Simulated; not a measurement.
System: rocksalt AlN, space group Fm-3m (No. 225), 2 atoms in the primitive cell, relaxed with r2SCAN; unstrained, cubic a = 4.038 Å. The cell is strained biaxially in the (111) plane; the length along [111] is relaxed again with r2SCAN. Points keep the names of the unstrained cell; those that the strain makes unlike carry their directions on the cubic axes x, y, z. Level of theory: r2SCAN, built-in PAW set, no spin polarisation, no spin-orbit coupling, 10×10×10 k mesh, 500 eV cutoff, fixed occupations.

At 0 % the lowest conduction levels at the points plotted lie 5.52 eV (X), 6.53 eV (Γ), 6.94 eV (L [111]) and 6.94 eV (L [1−1−1]/[1−11]/[11−1]) above the valence top at Γ.

How does each level move from −1.13 % to +4 %?

X falls by 1.34 eV, Γ falls by 1.77 eV, L [111] falls by 1.71 eV and L [1−1−1]/[1−11]/[11−1] falls by 0.73 eV. Unstrained, the L points are equivalent. At +4 % the lowest conduction level is 5.50 eV at L [111] and 6.22 eV at L [1−1−1]/[1−11]/[11−1] above the valence top, a splitting of 0.72 eV, or 181 meV for each 1 % of strain on average. The lowest is the one at X, over the whole range, so among these points the gap stays indirect.

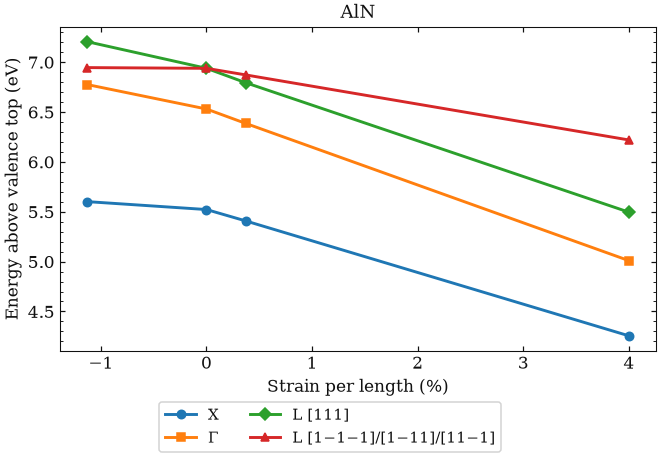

Lowest conduction level at each named k point, counted from the valence-band top at Γ.

| strain | X (eV) | Γ (eV) | L [111] (eV) | L [1−1−1]/[1−11]/[11−1] (eV) |
| --- | --- | --- | --- | --- |
| −1.13 % | 5.60 | 6.78 | 7.21 | 6.95 |
| 0 % | 5.52 | 6.53 | 6.94 | 6.94 |
| +0.37 % | 5.41 | 6.39 | 6.79 | 6.87 |
| +4 % | 4.26 | 5.01 | 5.50 | 6.22 |

The strain splits the threefold valence top at Γ, and levels count from its highest part. The PAW data sets were made with another functional. LDA, GGA and most meta-GGA functionals understate gaps. The usual form of AlN is wurtzite.

Time and hardware: 4 timed runs behind this (r2SCAN single point; inputs of 2 atoms) needed 0.92 to 2 s of wall time each, on 2 to 4 threads of Arm Neoverse V1 (where recorded). Launch command of the longest: `dft run input.yaml --threads 2 --pin off --max-ram 2211MiB --backend cpu --events-out ev --progress --plain --runs-dir out`. Some hosts were shared, so the times are rough. The program was a development build.
